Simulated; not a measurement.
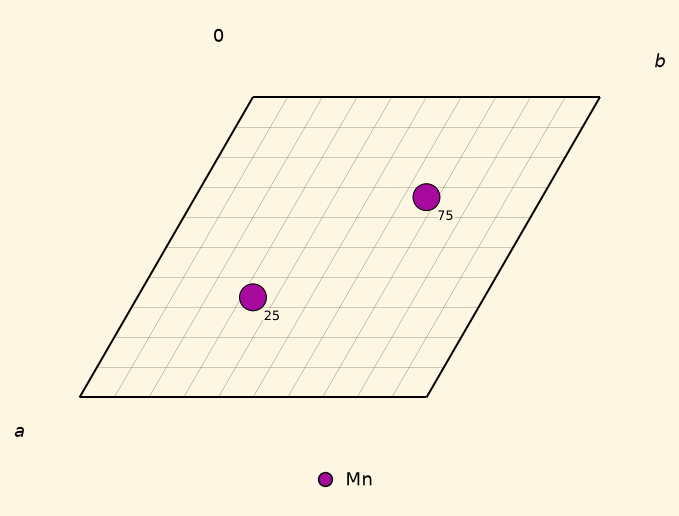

Plan of a unit cell projected along c (a down the page, b across); the numbers are heights in hundredths of c, and atoms on the cell's edges are repeated. The grid marks tenths of a and b. Source: the input geometry of an electronic-structure calculation (not necessarily at equilibrium); the starting structure was generated, so it need not be a known form of this composition. The drawing is computed from the coordinates (standard cell, symmetry found to 0.002 Å).

a = 2.481 Å, b = 2.481 Å, c = 4.013 Å, α = 90.00°, β = 90.00°, γ = 120.00°.

> What does the cell contain?

2 Mn: Mn, Z = 2.

> Which space group?

P6₃/mmc, No. 194, primitive hexagonal.

> Give the independent sites, coordinates to two places.

```csv
atom,site,symmetry,x,y,z
Mn,2d,-6m2,0.33,0.67,0.75
```

Time and hardware: the run behind this (2 atoms in its input, 2 SCF iterations) took 17 s on 2 threads (processor not recorded). The program was a development build.
